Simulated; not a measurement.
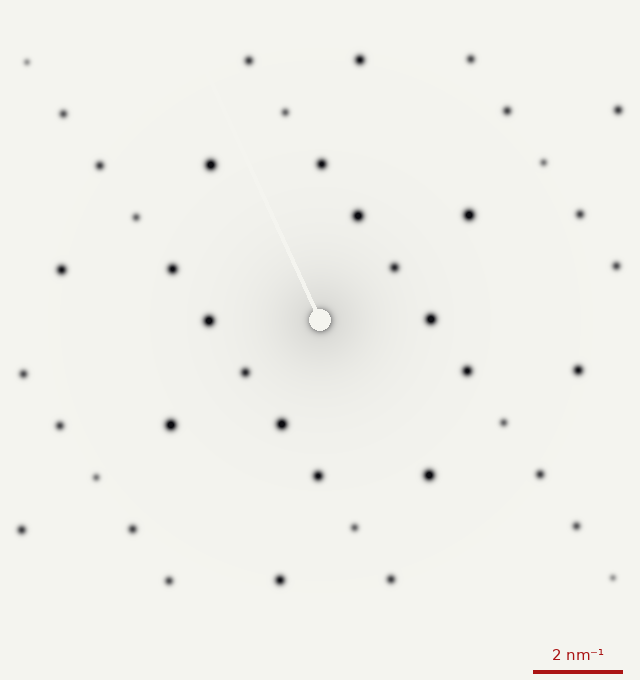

The pattern is a kinematic simulation for 120 kV electrons (no multiple scattering; isotropic B = 0.5 Å²).

It belongs to Rb, space group P6/mmm (No. 191), a = 8.09 Å, c = 4.86 Å (hexagonal axes). Structure: the geometry relaxed with the program, DFT PBE, scalar-relativistic, plane waves, PAW; the starting structure was generated, so it need not be a known form of this composition.

```cif
data_structure
_symmetry_space_group_name_H-M 'P6/mmm'
_symmetry_Int_Tables_number 191
_cell_length_a 8.0856
_cell_length_b 8.0856
_cell_length_c 4.8568
_cell_angle_alpha 90.000
_cell_angle_beta 90.000
_cell_angle_gamma 120.000
_cell_volume 274.98
loop_
_atom_site_label
_atom_site_type_symbol
_atom_site_symmetry_multiplicity
_atom_site_Wyckoff_symbol
_atom_site_fract_x
_atom_site_fract_y
_atom_site_fract_z
_atom_site_occupancy
Rb1 Rb 2 d 0.33333 0.66667 0.50000 1
Rb2 Rb 1 a 0.00000 0.00000 0.00000 1
```

Measure the pattern against the scale bar and name the zone.

The spots form a rectangular net whose two shortest vectors correspond to d = 7.00 Å and 4.86 Å, 90.0° apart. They index as 0 1 0 (itself too weak to see) and 0 0 1, so the zone axis is [100] (or an equivalent direction of <100>).

Which reflections of this zone are missing, and why?

Reflections such as 0 1 0, 0 2 0, 0 1 -2 are allowed by the space group alone, but for these atoms absent or too weak to see.

List the strongest reflections.

Strongest reflections with d > 1.49 Å, one of each family (|F|² from tabulated Gaussian fits of the electron scattering factors, times a small damping for the curvature of the Ewald sphere):

```tsv
hkl	d (Å)	I (strongest = 100)
0 0 2	2.428	100
0 3 0	2.334	93
0 1 1	3.991	92
0 2 1	2.840	57
0 3 2	1.683	47
0 0 1	4.857	30
```

Timing: the PBE cell relaxation behind this (3 atoms in its input) took 24 s of wall time on one thread (processor not recorded). The program was a development build.
